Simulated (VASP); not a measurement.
# CoO with r2SCAN + rVV10: from relaxation to properties, part 2 of 9

Wanted: the relaxed cell of CoO and its properties. The start is a cell from a database of measured crystal structures.

VASP 6.6.1, plane waves and PAW; the level of theory is named at each step.

Still holding for the runs below: Oxides and halides of Co are often magnetic insulators, and a metal at this level, without U or exact exchange, may be an artefact.

So far. Step 2 (Magnetic order: ferromagnetic): The run ends ferromagnetic with a largest moment of 2.70 μB, and the mesh shows no gap.

**3. Magnetic order: antiferromagnetic, q = (0, 0, 1/2)**

This step: r2SCAN with rVV10, spin-polarised from an antiferromagnetic start; plane waves and PAW (Co, O) (VASP 6.6.1).

System of this step: CoO. The structure is tetragonal, space group I4/mmm (No. 139). Conventional cell: a = 3.016 Å, b = 3.016 Å, c = 4.214 Å, α = 90.00°, β = 90.00°, γ = 90.00°. Nearest to Co lie 6 O at 2.11 to 2.13 Å. O has 6 Co at 2.11 to 2.13 Å nearest. Farther neighbours and most contacts between anions are not listed.

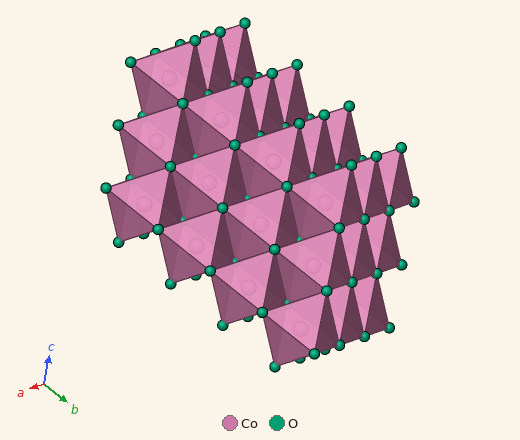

The cell of this step (cobalt pink, oxygen teal). 2×3×1 cells are drawn. Some periodic images of atoms are drawn too.

Next, a pattern with opposite moments, which needs a doubled cell; q is given in the reciprocal vectors of the primitive cell.

File INCAR:

```
SYSTEM = CoO
PREC = Accurate
ENCUT = 520
EDIFF = 1E-06
NELM = 100
ISMEAR = 0
SIGMA = 0.05
LREAL = .FALSE.
ALGO = Normal
METAGGA = R2SCAN
LUSE_VDW = .TRUE.
IVDW_NL = 2
BPARAM = 11.95
CPARAM = 0.0093
LASPH = .TRUE.
NBANDS = 23
ISPIN = 2
MAGMOM = 2 -2 0 0
LMAXMIX = 4
LORBIT = 11
LWAVE = .FALSE.
LCHARG = .FALSE.
KPAR = 4
ISIF = 2
```

File POSCAR:

```
CoO
1.0
   -1.5080000000      1.5080000000      2.1072475377
    1.5080000000     -1.5080000000      2.1072475377
    3.0160000000      3.0160000000     -4.2144950754
Co O
2 2
Direct
    0.0000000000      0.0000000000      0.0000000000
    0.0000000000      0.0000000000      0.5000000000
    0.5000000000      0.5000000000      0.0000000000
    0.5000000000      0.5000000000      0.5000000000
```

File KPOINTS:

```
Automatic mesh
0
Gamma
9 9 9
0 0 0
```

Potentials, in the order of the species: Co and O (PBE family, release 64).

Command:

```
mpirun -np 4 vasp_std
```

The log of the run:

```text
[banner, memory and clock lines left out]
running    4 mpi-ranks, on    1 nodes
 distrk:  each k-point on    1 cores,    4 groups
 distr:  one band on    1 cores,    1 groups

 POSCAR found type information on POSCAR CoO
 POSCAR found :  2 types and       4 ions
 [... a notice as in an earlier step ...]

 [... a notice as in an earlier step ...]

 LDA part: xc-table for (None), standard interpolation
 POSCAR, INCAR and KPOINTS ok, starting setup
 FFT: planning ... GRIDC
 FFT: planning ... GRID_SOFT
 FFT: planning ... GRID
 WAVECAR not read
 entering main loop
       N       E                     dE             d eps       ncg     rms          rms(c)
Total rVV10 correction in eV:      0.7198899    33.1235526
Total rVV10 correction in eV:      0.7198899    33.1235526
Total rVV10 correction in eV:      0.7198899    33.1235526
Total rVV10 correction in eV:      0.7198899    33.1235526
DAV:   1     0.227934108269E+03    0.22793E+03   -0.14430E+04 11596   0.164E+03
DAV:   2    -0.265966841101E+02   -0.25453E+03   -0.23205E+03 12090   0.358E+02
DAV:   3    -0.518849751138E+02   -0.25288E+02   -0.24178E+02 13964   0.131E+02
DAV:   4    -0.524944751036E+02   -0.60950E+00   -0.60705E+00 12801   0.213E+01
DAV:   5    -0.525177841202E+02   -0.23309E-01   -0.23306E-01 16634   0.377E+00    0.245E+01
Total rVV10 correction in eV:      0.7153514    33.1235538
Total rVV10 correction in eV:      0.7153514    33.1235538
Total rVV10 correction in eV:      0.7153514    33.1235538
Total rVV10 correction in eV:      0.7153514    33.1235538
DAV:   6    -0.429709369994E+02    0.95468E+01   -0.55889E+01 15218   0.116E+02    0.292E+01
Total rVV10 correction in eV:      0.7241333    33.1235536
Total rVV10 correction in eV:      0.7241333    33.1235536
Total rVV10 correction in eV:      0.7241333    33.1235536
Total rVV10 correction in eV:      0.7241333    33.1235536
DAV:   7    -0.411597783571E+02    0.18112E+01   -0.21079E+01 13467   0.847E+01    0.121E+01
Total rVV10 correction in eV:      0.7357441    33.1235537
Total rVV10 correction in eV:      0.7357441    33.1235537
Total rVV10 correction in eV:      0.7357441    33.1235537
Total rVV10 correction in eV:      0.7357441    33.1235537
DAV:   8    -0.414673133222E+02   -0.30753E+00   -0.23772E+00 13743   0.128E+01    0.626E+00
Total rVV10 correction in eV:      0.7465308    33.1235537
Total rVV10 correction in eV:      0.7465308    33.1235537
Total rVV10 correction in eV:      0.7465308    33.1235537
Total rVV10 correction in eV:      0.7465308    33.1235537
DAV:   9    -0.414581048622E+02    0.92085E-02   -0.56686E-01 18014   0.114E+01    0.228E+00
Total rVV10 correction in eV:      0.7424354    33.1235537
Total rVV10 correction in eV:      0.7424354    33.1235537
Total rVV10 correction in eV:      0.7424354    33.1235537
Total rVV10 correction in eV:      0.7424354    33.1235537
DAV:  10    -0.414819235268E+02   -0.23819E-01   -0.14686E-01 15000   0.576E+00    0.117E+00
Total rVV10 correction in eV:      0.7404515    33.1235537
Total rVV10 correction in eV:      0.7404515    33.1235537
Total rVV10 correction in eV:      0.7404515    33.1235537
Total rVV10 correction in eV:      0.7404515    33.1235537
DAV:  11    -0.414804132619E+02    0.15103E-02   -0.45609E-02 17462   0.273E+00    0.637E-01
Total rVV10 correction in eV:      0.7415809    33.1235537
Total rVV10 correction in eV:      0.7415809    33.1235537
Total rVV10 correction in eV:      0.7415809    33.1235537
Total rVV10 correction in eV:      0.7415809    33.1235537
DAV:  12    -0.414831243744E+02   -0.27111E-02   -0.58811E-03 14319   0.905E-01    0.252E-01
Total rVV10 correction in eV:      0.7418374    33.1235537
Total rVV10 correction in eV:      0.7418374    33.1235537
Total rVV10 correction in eV:      0.7418374    33.1235537
Total rVV10 correction in eV:      0.7418374    33.1235537
DAV:  13    -0.414833341520E+02   -0.20978E-03   -0.58770E-04 14737   0.328E-01    0.187E-01
Total rVV10 correction in eV:      0.7425282    33.1235537
Total rVV10 correction in eV:      0.7425282    33.1235537
Total rVV10 correction in eV:      0.7425282    33.1235537
Total rVV10 correction in eV:      0.7425282    33.1235537
DAV:  14    -0.414841635542E+02   -0.82940E-03   -0.10196E-03 15804   0.425E-01    0.555E-02
Total rVV10 correction in eV:      0.7425149    33.1235537
Total rVV10 correction in eV:      0.7425149    33.1235537
Total rVV10 correction in eV:      0.7425149    33.1235537
Total rVV10 correction in eV:      0.7425149    33.1235537
DAV:  15    -0.414842571399E+02   -0.93586E-04   -0.12689E-04 15907   0.120E-01    0.579E-02
Total rVV10 correction in eV:      0.7425250    33.1235537
Total rVV10 correction in eV:      0.7425250    33.1235537
Total rVV10 correction in eV:      0.7425250    33.1235537
Total rVV10 correction in eV:      0.7425250    33.1235537
DAV:  16    -0.414842831658E+02   -0.26026E-04   -0.74584E-06 16755   0.402E-02    0.502E-02
Total rVV10 correction in eV:      0.7425674    33.1235537
Total rVV10 correction in eV:      0.7425674    33.1235537
Total rVV10 correction in eV:      0.7425674    33.1235537
Total rVV10 correction in eV:      0.7425674    33.1235537
DAV:  17    -0.414843252604E+02   -0.42095E-04   -0.13634E-05 17111   0.886E-02    0.275E-02
Total rVV10 correction in eV:      0.7425892    33.1235537
Total rVV10 correction in eV:      0.7425892    33.1235537
Total rVV10 correction in eV:      0.7425892    33.1235537
Total rVV10 correction in eV:      0.7425892    33.1235537
DAV:  18    -0.414843593353E+02   -0.34075E-04   -0.19476E-05 17262   0.914E-02    0.516E-03
Total rVV10 correction in eV:      0.7425886    33.1235537
Total rVV10 correction in eV:      0.7425886    33.1235537
Total rVV10 correction in eV:      0.7425886    33.1235537
Total rVV10 correction in eV:      0.7425886    33.1235537
DAV:  19    -0.414843653671E+02   -0.60317E-05   -0.43538E-06 14528   0.198E-02    0.282E-03
Total rVV10 correction in eV:      0.7425919    33.1235537
Total rVV10 correction in eV:      0.7425919    33.1235537
Total rVV10 correction in eV:      0.7425919    33.1235537
Total rVV10 correction in eV:      0.7425919    33.1235537
DAV:  20    -0.414843660340E+02   -0.66690E-06   -0.23838E-07  6526   0.898E-03
Total rVV10 correction in eV:      0.7425971    33.1235537
Total rVV10 correction in eV:      0.7425971    33.1235537
Total rVV10 correction in eV:      0.7425971    33.1235537
Total rVV10 correction in eV:      0.7425971    33.1235537
Total rVV10 correction in eV:      0.7425928    33.1235537
Total rVV10 correction in eV:      0.7425928    33.1235537
Total rVV10 correction in eV:      0.7425928    33.1235537
Total rVV10 correction in eV:      0.7425928    33.1235537
   1 F= -.41484366E+02 E0= -.41482816E+02  d E =-.310020E-02  mag=     0.0000
```

Wall time 2.9 min (4 MPI ranks of Intel Xeon 6975P-C (Granite Rapids), shared host); peak memory 1.7 GiB.

Parts of OUTCAR (step 3):

```text
  LATTYP: Found a base centered orthorhombic cell.
 ALAT       =     4.2144950754
 B/A-ratio  =     1.0120472388
 C/A-ratio  =     1.0120472388

 Subroutine GETGRP returns: Found  8 space group operations
 (whereof  8 operations were pure point group operations)

The static configuration has the point symmetry D_2h.

 Found    125 irreducible k-points:

   k-points           NKPTS =    125   k-points in BZ     NKDIM =    125   number of bands    NBANDS=     23

   dimension x,y,z NGX =    24 NGY =   24 NGZ =   48
   dimension x,y,z NGXF=    48 NGYF=   48 NGZF=   96

   ENCUT  =  520.0 eV  38.22 Ry    6.18 a.u.   5.57  5.57 11.15*2*pi/ulx,y,z

   NELECT =      30.0000    total number of electrons

 E-fermi :   7.8219

 spin component 1
 k-point     1 :       0.0000    0.0000    0.0000
  band No.  band energies     occupation
    ...
     12       5.3085      1.00000
     13       5.3402      1.00000
     14       7.0672      1.00000
     15       7.2500      1.00000
     16       7.2717      1.00000
     17       8.5301      0.00000
     18       9.6251      0.00000
     19      10.4020      0.00000
     20      14.8159      0.00000
     21      18.8124      0.00000
    ...

 k-point     2 :       0.1111    0.0000   -0.0000
  band No.  band energies     occupation
    ...
     12       5.5439      1.00000
     13       5.7282      1.00000
     14       7.2796      1.00000
     15       7.3109      1.00000
     16       7.3469      1.00000
     17       8.8607      0.00000
     18      10.4019      0.00000
     19      10.6409      0.00000
     20      15.2234      0.00000
     21      18.7828      0.00000
    ...

 k-point     3 :       0.2222    0.0000   -0.0000
  band No.  band energies     occupation
    ...
     11       5.7818      1.00000
     12       5.9871      1.00000
     13       6.4506      1.00000
     14       7.3918      1.00000
     15       7.4514      1.00000
     16       7.8589      0.14761
     17       9.6179      0.00000
     18      11.0514      0.00000
     19      12.0341      0.00000
     20      15.8512      0.00000
    ...

 k-point     4 :       0.3333    0.0000    0.0000
  band No.  band energies     occupation
    ...
     11       6.0452      1.00000
     12       6.5191      1.00000
     13       7.0579      1.00000
     14       7.6618      1.00000
     15       7.7371      0.99172
     16       8.3952      0.00000
     17      10.4167      0.00000
     18      11.6564      0.00000
     19      13.2455      0.00000
     20      15.1289      0.00000
    ...

  Total       -0.4414070     -0.4414070     -1.9927175      1.7928396      0.0000000     -0.0000000
  in kB      -18.4476707    -18.4476707    -83.2814131     74.9279422      0.0000000     -0.0000000
  external PRESSURE =     -40.0589181 kB  Pullay stress =       0.0000000 kB

  energy-cutoff  :      520.00
  volume of cell :       38.34
      direct lattice vectors                 reciprocal lattice vectors
    -1.508000000  1.508000000  2.107247538     0.000000000  0.331564987  0.237276348
     1.508000000 -1.508000000  2.107247538     0.331564987  0.000000000  0.237276348
     3.016000000  3.016000000 -4.214495075     0.165782493  0.165782493  0.000000000

 POSITION                                       TOTAL-FORCE (eV/Angst)
 -----------------------------------------------------------------------------------
      0.00000      0.00000      0.00000        -0.000000     -0.000000     -0.000000
      1.50800      1.50800     -2.10725        -0.000000     -0.000000     -0.000000
      0.00000      0.00000      2.10725        -0.000000     -0.000000      0.000000
      1.50800      1.50800      0.00000         0.000000      0.000000     -0.000000
 -----------------------------------------------------------------------------------
    total drift:                               -0.000000      0.000000      0.000000

  FREE ENERGIE OF THE ION-ELECTRON SYSTEM (eV)
  ---------------------------------------------------
  free  energy   TOTEN  =       -41.4843660340 eV

  energy  without entropy=      -41.4812658309  energy(sigma->0) =      -41.48281593

 total charge
# of ion       s       p       d       tot
------------------------------------------
    1        0.299   0.372   7.123   7.793
    2        0.299   0.372   7.123   7.793
    3        1.557   3.473   0.000   5.030
    4        1.557   3.473   0.000   5.030
--------------------------------------------------
tot          3.711   7.690  14.245  25.646

 magnetization (x)
# of ion       s       p       d       tot
------------------------------------------
    1        0.030   0.027   2.564   2.621
    2       -0.030  -0.027  -2.564  -2.621
    3        0.013   0.152   0.000   0.165
    4       -0.013  -0.152   0.000  -0.165
--------------------------------------------------
tot          0.000   0.000   0.000   0.000

[... 6 further parts left out ...]
```

At this level the cell is under a tension of 4.0 GPa, so at these settings it is away from equilibrium.

This step gave:

```yaml
scf_cycles: 20
electrons: 30
bands: 23
irreducible_k_points: 125
symmetry_operations: 8
free_energy_toten: -41.48 eV
energy_at_zero_smearing: -41.48 eV
fermi_energy: 7.822 eV
pressure: -4.006 GPa
```

Spin moment in the PAW sphere by atom:

| atom | spin moment in the PAW sphere (μB) |
| --- | --- |
| Co1 | 2.62 |
| Co2 | -2.62 |
| O3 | 0.17 |
| O4 | -0.17 |

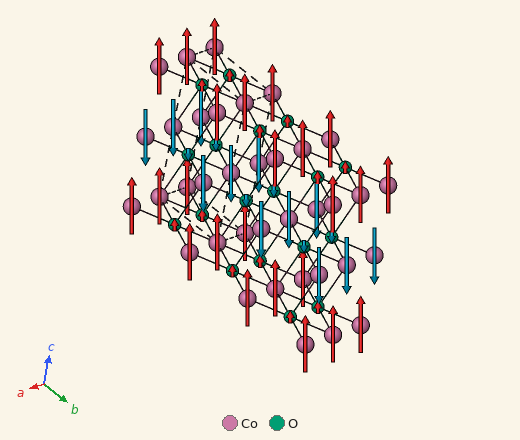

Spin moment in the PAW sphere as arrows, the longest 2.62 μB. Up and down stand for the sign. Arrows give size and sign along the axis of quantisation, drawn up and down the page. Each arrow also spans its atom, so small moments look longer than they are. The two directions have two colours. 2×3×1 cells are drawn. Some periodic images of atoms are drawn too.

The energy lies -1.7 meV an atom from the first pattern. The run ends antiferromagnetic with a largest moment of 2.62 μB, and the mesh shows no gap.

[end of part 2 of 9]

[Lines on the potential files, build, host, timing and source positions are cut from VASP's logs without a mark.]

[Logs are printed without paths, hosts, clocks, repeated set-up lines and the standing remarks that a program may print on its own settings, such as how far it seeks lower states.]

[Hosts, paths, dates, database ids (printed as entryN), source tags and the programs' standing remarks are cut or masked in the printed files.]

[A measured line is paired with the nearest computed mode of its activity, which favours agreement.]

[In band tables of VASP the shares of atoms and orbitals are scaled to a sum of 1 inside the atoms' spheres.]
